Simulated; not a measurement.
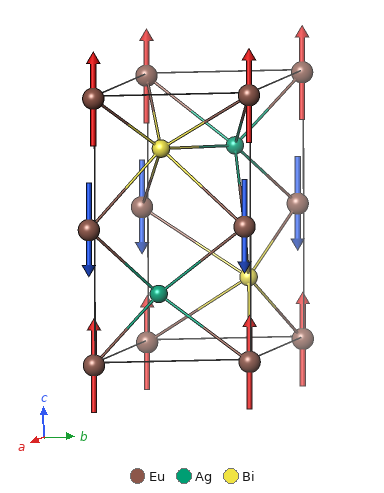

Structure drawing (ball-and-stick), viewed slightly off an axis. The outline marks the simulation cell. Arrows are the site magnetic moments above 0.25 μB; longer means larger, and red and blue are up and down (without spin-orbit coupling the axis itself is arbitrary).

This is the lowest state found for EuAgBi. Electronic-structure method: DFT, PAW plane waves, PBE+U. Parameters: plane waves up to 420 eV, Brillouin-zone sampling on a 4×4×2 mesh, Fermi-Dirac smearing of 0.1 eV, U_eff = 3.73 eV on Eu f, collinear spins.

Q: How are the moments ordered?

A: Antiferromagnetic (within this cell). Site moments: 1 Eu +6.9 μB and 1 Eu −6.9 μB. The net spin moment of the whole cell is 0.0 μB.

Note that this is a known structure type with the cell strained and the atoms shaken on purpose, and that it hasn't been relaxed. It was the input of a calculation with the program.

At this level of theory the cell isn't at rest (compressed, at 6 GPa and force components up to 4.4 eV/Å), so its distances can differ from those at equilibrium, the more so the softer the solid, and its magnetic state may change on relaxation.

The run behind this (6 atoms in its input) took 82 s of wall time on one thread (processor not recorded). The program was a development build.
